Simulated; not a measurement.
# Si(111) with SH on 25 % of the top atoms and H on the rest: bands and core levels, part 2 of 2

What would XPS and angle-resolved spectra of Si(111) with SH on 25 % of the top atoms and H on the rest look like?

DFT, PBE, plane-wave PAW, default files, scalar-relativistic.

So far: The starting structure; Layer-resolved bands, DOS and potential.

**2. Layer-resolved bands, DOS and potential (continued)**

This run's widths, added to any smearing of the DOS itself: Gaussian 0.1 eV, Lorentzian 0.05 eV. Intensity against binding energy, zero at the valence-band maximum; values in % of the maximum within 13 eV:

```csv
binding energy (eV),21.2 eV,150 eV,1486.7 eV,5950 eV,8047.8 eV
0,1.92,5.68,1.59,0.408,0.311
2,40.1,70.0,22.5,9.28,8.18
4,79.0,61.9,22.9,11.8,10.9
6,40.2,45.0,40.9,39.4,39.1
8,15.1,16.2,21.5,22.7,22.7
10,13.5,25.9,36.6,38.9,39.0
12,-,0.424,0.574,0.611,0.612
14,-,2.14,2.29,2.41,2.42
```

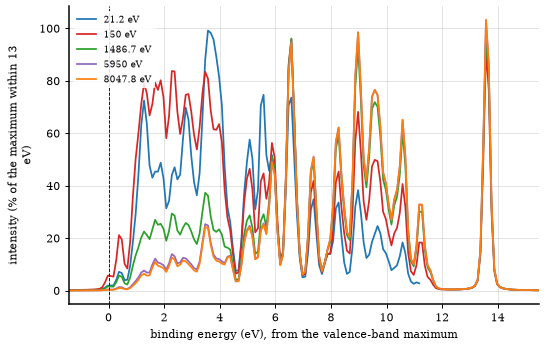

Intensity against binding energy.

Maxima picked by a test of local sharpness, so broad peaks and shoulders can be missing; peaks within 0.45 eV of a curve's cut are left out. Valence peaks, by row, the first 40 of 70 rows:

```csv
photon energy (eV),binding energy (eV),height (% of the maximum within 13 eV),main shell,its share (%)
21.2,9.701,25.07,H 1s,45.32
21.2,8.951,38.9,H 1s,49.06
21.2,8.251,35.57,H 1s,59.33
21.2,7.351,36.64,H 1s,61.5
21.2,6.551,77.68,H 1s,56.8
21.2,5.901,52.59,H 1s,54.83
21.2,5.551,79.47,H 1s,65.47
21.2,5.101,58.81,H 1s,55.67
21.2,3.601,100,H 1s,65.44
21.2,2.801,71.2,H 1s,56.86
21.2,2.351,47.62,Si 3p,36.9
21.2,1.901,49.36,S 3p,47.65
21.2,1.701,45.5,Si 3p,36.75
21.2,1.301,72.57,S 3p,54.2
150,13.6,97.05,S 3s,88.1
150,9.651,49.7,Si 3s,76.08
150,9.551,50.15,Si 3s,75.35
150,8.951,69.26,Si 3s,73.42
150,8.251,47.68,Si 3s,69.66
150,6.551,100,Si 3s,47.72
150,5.901,58.66,Si 3s,42.03
150,4.001,63.73,Si 3p,79.01
150,3.501,84.55,Si 3p,56.81
150,2.851,76.36,Si 3p,75.58
150,2.301,86.48,Si 3p,78.73
150,1.901,81.56,Si 3p,70.01
150,1.701,79.59,Si 3p,80.65
150,1.301,79.7,Si 3p,52.72
1487,13.6,103.8,S 3s,93.42
1487,11.2,33.06,Si 3s,96.77
1487,10.6,62.26,Si 3s,95.36
1487,9.551,72.6,Si 3s,94.85
1487,8.951,94.5,Si 3s,94.26
1487,8.251,62.22,Si 3s,93.32
1487,7.351,52.61,Si 3s,91.7
1487,6.551,100,Si 3s,86.29
1487,5.901,53.84,Si 3s,83.09
1487,5.551,30.47,Si 3s,67.79
1487,5.101,28.85,Si 3s,52.21
1487,3.501,38.38,Si 3s,46.54
```

From the valence-band maximum. Planar mean, electrostatic potential against z:

```csv
z (Å),"planar mean, electrostatic potential (eV)"
0,4.80
1,4.70
2,4.67
3,4.67
4,4.67
5,4.67
6,4.53
7,2.15
8,-4.03
9,-11.0
10,-0.00904
11,-1.93
12,-11.2
13,-2.04
14,0.118
15,-11.0
16,-4.14
17,1.87
18,2.36
19,4.77
20,4.92
21,4.93
22,4.93
23,4.93
24,4.89
```

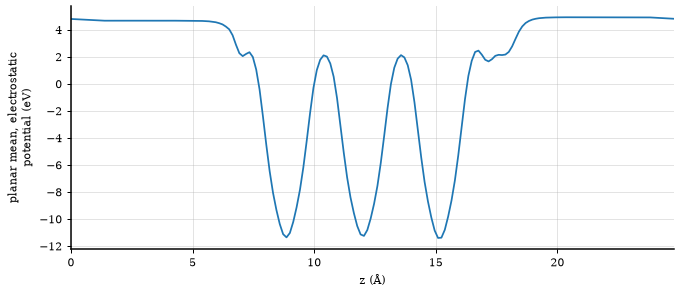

Planar mean, electrostatic potential, plotted against z.

The intensity has structure finer than the step of the table below, so its rows give means over 2 eV, whole bins alone (the curve runs from -15.5 to 1.42 eV). Peaks (eV: height): S K-beta -5.4: 63.5, -1.4: 99.9; S K-beta, E along x -5.3: 121, -1.4: 63.5; S K-beta, E along y -1.4: 205; S K-beta, E along z -3.5: 135; S L2,3 -13.6: 98.8.

Shapes are the site's partial DOS without matrix elements, which overweights lines from ligand s bands. Table of intensity by emission energy less the core level's binding energy, zero at the valence-band maximum; means over each step; 7 of 10 lines; values in % of the unpolarised maximum:

```csv
emission energy less the core level's binding energy (eV),S K-beta,"S K-beta, E along x","S K-beta, E along y","S K-beta, E along z","S L2,3",Si K-beta,"Si K-beta, E along x"
-14,2.05,3.01,1.13,2.02,30.6,0.944,0.611
-12,1.16,1.27,0.751,1.47,0.769,1.99,2.00
-10,3.32,2.43,1.34,6.18,1.05,12.4,13.4
-8,9.62,8.38,3.52,17.0,0.601,15.1,16.6
-6,44.1,73.8,23.9,34.6,2.88,27.6,24.9
-4,58.8,55.1,38.6,82.6,3.38,59.4,54.8
-2,83.7,52.7,146,51.8,0.673,90.6,92.2
0,21.0,13.8,42.9,6.29,0.0321,20.8,25.2
```

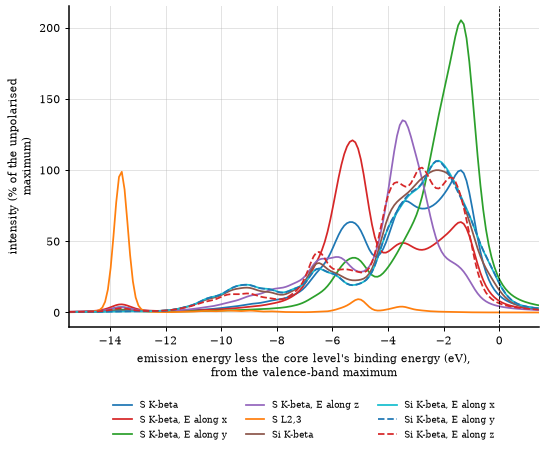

Intensity against emission energy less the core level's binding energy.

The spectra weight each projected shell by its atomic cross section (Dirac–Hartree–Slater) and angular factor, for linear light with the analyser at 0° from the polarisation. Broadening, on top of any smearing of the DOS itself: a Gaussian of 0.1 eV and a Lorentzian of 0.05 eV plus 0 times the binding energy (full widths), Fermi edge at 300 K. Each atom is damped by exp[−depth/(λ cos θ)], θ = 30° from the normal, λ from the universal curve. Curves are cut 10 eV under the photon energy, above any shell that the free atom's threshold puts out of reach, or at the lower edge of the window: 11.2 eV at 21.2 eV, 15.5 eV at 150 eV, 15.5 eV at 1486.7 eV, 15.5 eV at 5950 eV and 15.5 eV at 8047.8 eV. Dipole terms alone, which is rough above 3 keV; no background, satellites or final-state effects.

How the area divides among the shells (%):

```csv
shell,21.2 eV,150 eV,1486.7 eV,5950 eV,8047.8 eV
S 3s,0.0,6.6,10.1,12.0,12.2
S 3p,23.7,16.0,4.9,1.2,0.8
H 1s,49.9,1.5,0.1,0.0,0.0
Si 3s,10.1,28.1,67.5,82.6,83.9
Si 3p,16.4,47.8,17.4,4.2,3.0
```

Regions along c: top from 15.2 to 21.9 Å, middle from 9.8 to 15.2 Å, bottom from 3.0 to 9.8 Å.

The largest force component on a free atom is 0.010 eV/Å, so the atoms are at rest for these settings too.

**3. Core levels by total-energy differences**

XPS shifts tell sites apart. Each chosen atom gets a core hole in a self-consistent pass of its own.

Input file input.yaml:

```yaml
crystal:
  lattice:
    - [7.6791796437, 0.0, 0.0]
    - [3.8395898218, 6.6503646517, 0.0]
    - [0.0, 0.0, 24.9237769138]
  atoms:
    - { symbol: H, position: [0.0956122668, 0.0805666008, 0.7195201482] }
    - { symbol: S_h, position: [-0.0110328617, -0.0138218861, 0.7106181256] }
    - { symbol: H, position: [0.4981359011, -0.0007147418, 0.68385164] }
    - { symbol: H, position: [8.31145e-05, 0.4972048309, 0.6839400735] }
    - { symbol: H, position: [0.5006421452, 0.4993038126, 0.6843541607] }
    - { symbol: Si_h, position: [-0.0001151228, -0.0011492423, 0.6235454204] }
    - { symbol: Si, position: [0.4990146397, -0.0007001337, 0.6234836913] }
    - { symbol: Si, position: [6.39153e-05, 0.4982907335, 0.6235838894] }
    - { symbol: Si_h, position: [0.5000064597, 0.4988151454, 0.624111804] }
    - { symbol: Si_h, position: [0.8323535422, 0.3328174016, 0.5924008609] }
    - { symbol: Si, position: [0.3333842228, 0.3328108902, 0.592629762] }
    - { symbol: Si, position: [0.8327960192, 0.8319427422, 0.5926428092] }
    - { symbol: Si, position: [0.3337360022, 0.8312212659, 0.5923772401] }
    - { symbol: Si, position: [0.8333779679, 0.3335119632, 0.4976034913] }
    - { symbol: Si, position: [0.3334110359, 0.3331237953, 0.4978189595] }
    - { symbol: Si, position: [0.8335942813, 0.833672536, 0.4977217857] }
    - { symbol: Si, position: [0.3332950546, 0.833428532, 0.497570559] }
    - { symbol: Si_h, position: [0.166660905, 0.1667792191, 0.4655834401] }
    - { symbol: Si, position: [0.6665861283, 0.1669879435, 0.4656196673] }
    - { symbol: Si, position: [0.1669494441, 0.6664142687, 0.4656348585] }
    - { symbol: Si, position: [0.6668125861, 0.6668849806, 0.4655774166] }
    - { symbol: Si, position: [0.166666667, 0.166666667, 0.370880907] }
    - { symbol: Si, position: [0.666666667, 0.166666667, 0.370880907] }
    - { symbol: Si, position: [0.166666667, 0.666666667, 0.370880907] }
    - { symbol: Si, position: [0.666666667, 0.666666667, 0.370880907] }
    - { symbol: Si, position: [0.0, 0.0, 0.339434911] }
    - { symbol: Si, position: [0.5, 0.0, 0.339434911] }
    - { symbol: Si, position: [0.0, 0.5, 0.339434911] }
    - { symbol: Si, position: [0.5, 0.5, 0.339434911] }
    - { symbol: H, position: [0.0, 0.0, 0.280856309] }
    - { symbol: H, position: [0.5, 0.0, 0.280856309] }
    - { symbol: H, position: [0.0, 0.5, 0.280856309] }
    - { symbol: H, position: [0.5, 0.5, 0.280856309] }
kpoints:
  mp_grid: { grid: [3, 3, 1] }
scf:
  occupations: { method: fermi_dirac, width: 0.02 }
  n_extra_bands: 23
hamiltonian:
  xc: pbe
  pseudopotentials: { kind: paw }
output:
  forces: true
  write_potential: true
  volumetric_format: []
  core_levels:
    shells: { S_h: "2p", Si_h: "2p" }
    counted_from: conduction_bottom
    add_spin: always
efield:
  axis: 3
  dipole_correction: true
```

On the command line:

```
> dft run input.yaml --threads 4 --pin off --max-ram 11264MiB --backend cpu --events-out ev --progress --plain --runs-dir out
```

Numbers of over 12 decimals in the logs are rounded to 6 here.

Log:

```text
[...]
Crystal: 33 atoms, lattice volume = 1272.841 Å³
Basis set: ecut = 420 eV, 24809 PW (Γ), exchange–correlation on 108×108×360 points (8 copies of the dense FFT grid, shifted against one another)
Bands: 78, of which v1, the nominal top of the filled ones, is band 55 counted from 1 (54 counted from 0)
Symmetry: 1 space group operations
[...]
k-points: 5 of 9 (time reversal used)
[...]
SCF iter   1: F=—  HF=-16288.279152 eV  |F-HF|=—  |Δ(HF+E_count)|=         —  Δρ=1.99e-3  dr2=5.36e-1  ethr=1.77e-3  p=-0.093 e·Å  D=-1.32e-2 V/Å  ΔV_dip=0.33 eV  dr2_dipole=2.26e-3  V_vac-E_F(+/−)=4.04/3.71 eV  ⟨swp⟩=8.8  Hψ=2241  notcnv=0  defer=28
[...]
SCF iter   8: F=-16288.201795 eV  HF=-16288.201795 eV  |F-HF|=2.41e-8  |Δ(HF+E_count)|=   1.23e-8  Δρ=1.93e-6  dr2=9.89e-8  ethr=9.09e-11  p=-0.072 e·Å  D=-1.02e-2 V/Å  ΔV_dip=0.25 eV  dr2_dipole=4.50e-10  V_vac-E_F(+/−)=4.38/4.12 eV  ⟨swp⟩=26.6  Hψ=4467  notcnv=0
SCF 1 converged in 8 iterations: F = -16288.201795 eV  dr2 = 9.89e-8
[...]
── core hole 1/5: 2p of S_h 1 ──
── 2p of S_h 1: 163.445 eV over the cell without the hole, in 22 iterations ──
── core hole 2/5: 2p of Si_h 5 ──
── 2p of Si_h 5: 100.430 eV over the cell without the hole, in 15 iterations ──
── core hole 3/5: 2p of Si_h 8 ──
── 2p of Si_h 8: 100.055 eV over the cell without the hole, in 15 iterations ──
── core hole 4/5: 2p of Si_h 9 ──
── 2p of Si_h 9: 99.913 eV over the cell without the hole, in 17 iterations ──
── core hole 5/5: 2p of Si_h 17 ──
── 2p of Si_h 17: 99.914 eV over the cell without the hole, in 15 iterations ──
SCF converged after 8 iterations
Free energy (F): -16288.201795 eV
[...]
Internal energy: -16288.201795 eV  (E = F + TS)
E sigma→0 (E₀):  -16288.201795 eV
Fermi energy:    0.151251 eV
Dipole field:    D = -0.010235 V/Å  (p = -0.071995 e·Å, saw-weighted, corrected)
Work function:   Φ+ = 4.3783 eV   Φ− = 4.1233 eV
[...]
--- Forces (eV/Å), atoms counted from 1 ---
  atom   1  H       -0.00144967     0.00179942    -0.00123578
  atom   2  S_h      0.00093441     0.00200183    -0.00676617
  atom   3  H        0.00157608    -0.00125662     0.00108554
  atom   4  H       -0.00032967     0.00496111    -0.00136677
  atom   5  H       -0.00052618     0.00182656    -0.00532487
  atom   6  Si_h     0.00310112    -0.00343925     0.00062679
  atom   7  Si      -0.00425478     0.00371309     0.00005202
  atom   8  Si       0.00144819    -0.00407400    -0.00150160
  atom   9  Si_h    -0.00277467     0.00244115    -0.00764125
  atom  10  Si_h     0.00206620    -0.00196716     0.00652416
  atom  11  Si      -0.00241023    -0.00595440    -0.00145622
  atom  12  Si       0.00074047     0.00566874     0.00904152
  atom  13  Si       0.00058546     0.00826951     0.00541309
  atom  14  Si      -0.00190142    -0.00470641    -0.00201752
  atom  15  Si       0.00274583     0.00778221     0.00214618
  atom  16  Si      -0.00563092    -0.00985936     0.00134185
  atom  17  Si       0.00378409    -0.00852826     0.00029023
  atom  18  Si_h    -0.00005932    -0.00208356     0.00630031
  atom  19  Si      -0.00046179    -0.00090949    -0.00059693
  atom  20  Si      -0.00017525    -0.00035959    -0.00513479
  atom  21  Si      -0.00012129     0.00622793     0.00283610
  atom  22  Si       0.00245488     0.00107150    -0.07738849
  atom  23  Si      -0.00350117    -0.00471816    -0.07146127
  atom  24  Si      -0.00641217    -0.00286527    -0.06804689
  atom  25  Si       0.01020388     0.00461988    -0.08046330
  atom  26  Si       0.00050353     0.00035230     0.85399671
  atom  27  Si       0.00024764    -0.00231495     0.84703920
  atom  28  Si      -0.00111964     0.00198943     0.84591546
  atom  29  Si      -0.00032161     0.00044200     0.85509009
  atom  30  H       -0.00006204    -0.00022086    -0.77637926
  atom  31  H       -0.00034189     0.00110124    -0.77718442
  atom  32  H        0.00043964    -0.00127007    -0.77736152
  atom  33  H        0.00100732     0.00025315    -0.77615112
  max |Σ_I F_I| component: 2.21e-4 eV/Å
--- Band table (eV; the first three rows and the last of 5) ---
  k-point 0: bands = [... 51 lower, -0.8607, -0.8263, -0.4151, -0.3974, 0.7104, 0.7174, 0.7180, 1.1876, ... 19 higher]
  k-point 1: bands = [... 51 lower, -1.5961, -1.4315, -1.3374, -0.8082, 0.8568, 1.4519, 1.5460, 1.6228, ... 19 higher]
  k-point 2: bands = [... 51 lower, -1.6061, -1.4288, -1.3319, -0.8069, 0.8583, 1.4542, 1.5427, 1.6224, ... 19 higher]
  k-point 4: bands = [... 51 lower, -1.7863, -1.6215, -1.5731, -1.4768, 1.8644, 2.1079, 2.1465, 2.1714, ... 19 higher]
--- Core levels from the conduction bottom, as differences alone (as output.core_levels.counted_from types it; a hole's nearest image at 7.7 Å) ---
  the holes have spin, as output.core_levels.add_spin types it
  atom         alike  shell      binding/eV   shift/eV difference/eV images/eV   SCF
  S_h 1            1     2p               –     +0.000       163.445         –    22
  Si_h 5           1     2p               –     +0.000       100.430         –    15
  Si_h 8           1     2p               –     -0.375       100.055         –    15
  Si_h 9           1     2p               –     -0.518        99.913         –    17
  Si_h 17          1     2p               –     -0.517        99.914         –    15
  the dataset of S_h with a 2p hole: scattering error 0.001 eV (0.001 eV in the local channel); free atom: scalar-relativistic, large and small components
  the two lines of S_h's 2p: 2p1/2 +0.804 eV and 2p3/2 -0.402 eV off its levels, 1 : 2 in strength
  the dataset of Si_h with a 2p hole: scattering error 0.000 eV (0.000 eV in the local channel); free atom: scalar-relativistic, large and small components
  the two lines of Si_h's 2p: 2p1/2 +0.408 eV and 2p3/2 -0.204 eV off its levels, 1 : 2 in strength
```

The job ended after 6.6 min (4 threads of Arm Neoverse V1, shared host; peak memory 2.8 GiB).

Numbers from this step:

| Property | Result |
| --- | --- |
| Fermi energy | 0.1513 eV |

Each level is the free energy with the hole less that without it. The electron stays in the lowest empty state, so these are excitation energies, not binding energies. The hole's nearest image is 7.7 Å away.

```csv
atom,region,shell,level (eV),shift (eV),j lines (eV),doubts
S2,adsorbate,2p,163.45,-,164.25 / 163.04,-
Si6,layer 1,2p,100.43,+0.52,100.84 / 100.23,-
Si9,layer 1,2p,100.06,+0.14,100.46 / 99.85,-
Si10,layer 2,2p,99.91,-0.00,100.32 / 99.71,-
Si18,middle,2p,99.91,+0.00,100.32 / 99.71,-
```

Levels of p, d and f shells are means over their two j lines, weighted by degeneracy; the splitting comes from the atom's own solve. Shifts count from the last listed atom of each element. With the electron kept in the cell, its attraction to the hole differs by site and enters these shifts.

The Si 2p lines of the listed atoms alone (other atoms of the cell aren't counted), as Gaussians 0.8 eV wide, no depth weighting. Intensity against Si 2p level; read off at these points:

```csv
Si 2p level (eV),intensity (%)
98.25,0.00540
98.50,0.0992
98.75,1.08
99.00,6.87
99.25,26.1
99.50,60.7
99.75,91.3
100.00,99.9
100.25,89.9
100.50,67.9
100.75,41.3
101.00,20.3
101.25,7.80
101.50,2.10
101.75,0.359
102.00,0.0372
102.25,0.00227
```

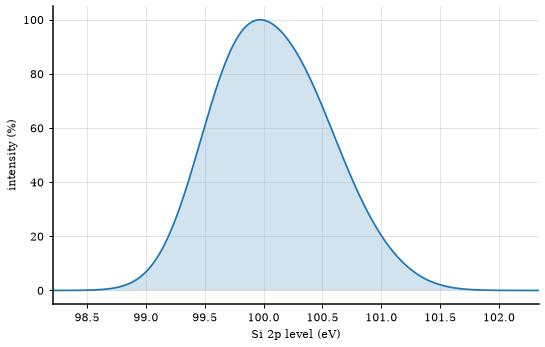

Intensity against Si 2p level.

**4. Summary of results**

```yaml
ionisation_potential: 4.93 eV (upper face; lower face 4.67 eV)
electron_affinity_kohn_sham: 3.82 eV (slab's lowest empty level against the upper vacuum)
si_core_shifts_among_the_listed_atoms_from_the_last_listed_one: -0.00 to +0.52 eV
```

**Reading.** The valence top of Si(111) with SH on 25 % of the top atoms and H on the rest lies 4.93 eV (upper face; lower face 4.67 eV) below the vacuum and the lowest empty level 3.82 eV below the vacuum of the upper face. Only the strongest levels a point were stored, too few to count surface states. The upper face's value lies 0.25 eV above that of the hydrogen-covered lower face; the difference is the dipole step of the groups. Core shifts: Si -0.00 to +0.52 eV. Among the sites run, the most bound Si 2p level is that of Si6 (layer 1), bonded to 3 Si and 1 S; the least bound, 0.52 eV shallower, that of Si10 (layer 2), tied with Si18, bonded to 4 Si. That is the order that electronegative neighbours give as a rule, though screening of the hole enters too. These are excitation energies with the electron kept in the cell, so its attraction to the hole, which differs by site, enters the order. At 21.2 eV the valence spectrum has its highest listed peaks within 10.8 eV at 1.3 eV (S 3p), 2.8 eV (H 1s), 3.6 eV (H 1s), 5.6 eV (H 1s) and 6.6 eV (H 1s). At 1486.7 eV the valence spectrum has its highest listed peaks within 13 eV at 6.6 eV (Si 3s), 8.3 eV (Si 3s), 9.0 eV (Si 3s), 9.6 eV (Si 3s) and 10.6 eV (Si 3s), and the deeper S 3s line at 13.6 eV is higher still. The shell named is the one with most of the intensity, cross sections included, not always the one with most states there. In the main run, from 1486.7 eV towards hard X-rays the Si 3s share grows by 16 points, as its cross section falls more slowly with photon energy than those of the shells it gains on. The spectra rest on a 3×3×1 mesh, so closely spaced maxima can be ripples of the mesh. The slab's own atoms span 7.1 Å, so bulk bands appear as a few quantum-well levels, and states of the two faces can mix. The affinity uses the Kohn–Sham gap, which is too small, so the true affinity is lower and the true ionisation potential usually higher.

[Logs are printed without paths, hosts, clocks, repeated set-up lines and the standing remarks that a program may print on its own settings, such as how far it seeks lower states.]

[Hosts, paths, dates, database ids (printed as entryN), source tags and the programs' standing remarks are cut or masked in the printed files.]

[Maps of the electrostatic potential energy from the program leave out the sawtooth potential of an applied field or a dipole correction, so their vacuum need not be flat; work functions include it.]
